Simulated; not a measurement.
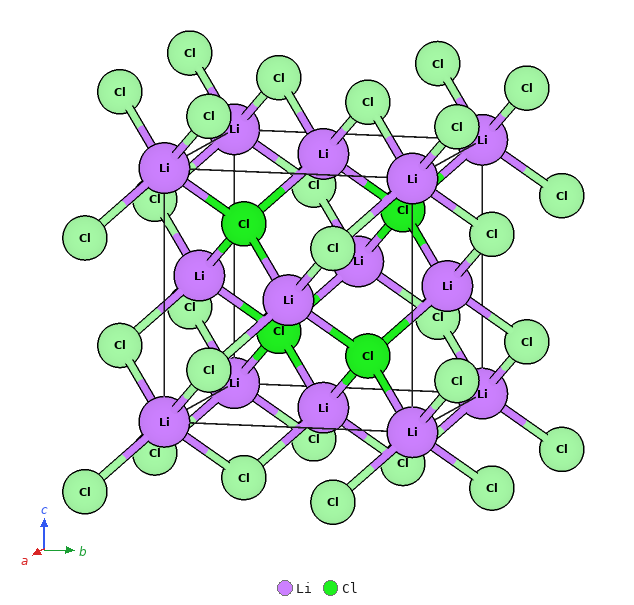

Ball-and-stick representation of a periodic structure, projected slightly off an axis. Atoms at the boundary of the drawn cell (a repeat of the simulation cell) (the box) are drawn once for each face, edge or corner they touch. Atoms outside the box are added where they are bonded to one inside, in fainter colours.

LiCl, a = 5.466 Å, b = 5.466 Å, c = 5.466 Å, α = 90.00°, β = 90.00°, γ = 90.68°. Strictly the space group is Imm2 (No. 44, within 0.01 Å). It is a distorted form of a face-centred cubic structure, space group F-43m (No. 216) within 0.25 Å: zinc blende (sphalerite type). Provenance: a structure type filled with these elements by a generator (whether the compound takes this form wasn't checked). The cell was then strained or its atoms displaced on purpose. An electronic-structure calculation with the program was run on it.

This one geometry was computed with an electronic-structure code (DFT, plane waves, PAW) at three levels of theory: PBE, r2SCAN and HSE06. It was relaxed with r2SCAN and then strained.

Q: How does the band gap change with the level of theory?

A: PBE: a gap of 6.02 eV, direct; r2SCAN: a gap of 6.69 eV, direct; HSE06: a gap of 7.36 eV, direct.

Q: Collect the results in a table.

A:
| level | cutoff (eV) | k-mesh of the run's cell | gap (eV) | pressure (GPa) |
| --- | --- | --- | --- | --- |
| PBE | 420 | 8×8×8 | 6.02 | 0.7 |
| r2SCAN | 500 | 8×8×8 | 6.69 | 0.0 |
| HSE06 | 420 | 6×6×6 | 7.36 | 0.2 |

Gaps are taken on the k-mesh, the band path or extra points of each run.

Wall-clock times with 2 atoms in the input: PBE single point, 0.78 s; r2SCAN single point, 1.4 s; HSE06 single point, 13 s. They ran on 4 threads of Intel Xeon 6975P-C (Granite Rapids). Launch command: `dft run input.yaml --threads 4 --pin off --max-ram 3686MiB --backend cpu --events-out ev --progress --plain --runs-dir out`. This isn't a like-for-like benchmark. The hosts were shared, so the times are rough. The program was a development build.
